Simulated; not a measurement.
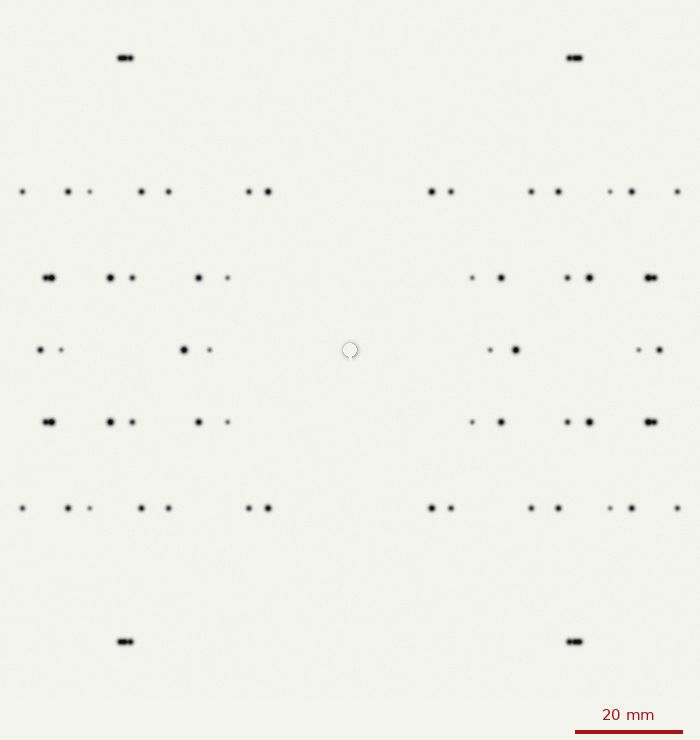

Simulated X-ray rotation photograph: Co Kα radiation (λ = 1.7902 Å), cylindrical film of radius 57.3 mm unrolled, rotation axis vertical and normal to the beam, kinematic intensities without Lorentz or polarisation factors, the film spanning ±63° about the beam; spots down to d = 1.66 Å.

Measure the layer lines and find the identity period along the axis.

Answer. The first layer line lies 13.6 mm from the equator, so tan ν = 0.237, sin ν = 0.231 and the period is λ/sin ν = 7.76 Å. Further lines follow at 29.8, 54.9 mm.

The crystal is ThS, space group P6_3/mmc (No. 194), a = 4.52 Å, c = 6.31 Å (hexagonal axes). Structure: the input geometry of an electronic-structure calculation (not necessarily at equilibrium); the starting structure was generated, so it need not be a known form of this composition.

About which axis was it rotated?

Answer. About [101] (or an equivalent direction), whose length in the conventional cell is 7.761 Å. The period alone comes close to that of [210] as well.

Time and hardware: a run of the PBEsol single point behind this (4 atoms in its input) took 1.5 s of wall time on 4 threads of Arm Neoverse V2. The host was shared, and the program was a development build.
